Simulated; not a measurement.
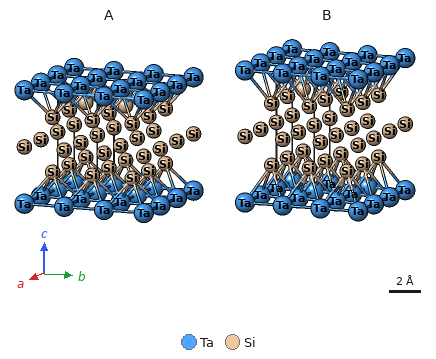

Two geometries of crystalline TaSi₃ (a generated structure, set up in P4/mmm) (coarse preliminary run), drawn at one scale. One is the start of a relaxation, the other its converged end. The picture is a ball-and-stick view of the cell of the calculation, repeated 3 × 3 × 1 with one cell outlined, seen slightly off an axis.

Level of theory: DFT PBE, scalar-relativistic, plane waves, PAW. Set-up: plane-wave cutoff 420 eV; k-point mesh 6 × 6 × 2; occupations gaussian; smearing width 0.1 eV; no spin polarisation; cell and atoms relaxed; force threshold 0.04 eV/Å; at most 70 steps.

Q: Which of the two is the end point?

A: Structure A is the relaxed one. The energy falls by 248 meV per atom in 7 accepted moves (8 points after the start). The largest force component goes from 1.1 to 0.00069 eV/Å. The pressure goes from −2.08 to −0.08 GPa. The SCF was repeated once at an unchanged geometry on a basis and grid sized afresh for the cell, which shifted the energy by 0.4 meV per atom at most. The largest moves relative to the cell, 0.057 Å, are those of Si atoms. Ta stays in place. Cell: a = b 2.671 → 2.819 Å (+5.5 %), c 8.792 → 7.552 Å (−14.1 %). Volume −4.4 %. Some distances before and after: Si–Ta 3.004 → 2.788 Å, Ta–Ta 2.671 → 2.819 Å. Bond angles that change, for instance: Ta–Si–Ta 77.9° → 91.3°. The space group stays P4/mmm (No. 123).

Limits of the set-up: the k-point mesh may be coarse for a cell with partly filled bands.

The PBE cell relaxation behind this (4 atoms in its input) needed 9.1 s (wall time) on one thread of Intel Xeon 6975P-C (Granite Rapids), with a peak memory of 0.38 GiB. Command: `dft run input.yaml --threads 1 --pin off --max-ram 2560MiB --backend cpu --events-out ev --progress --plain --runs-dir out`. The host was shared, and the program was a development build.
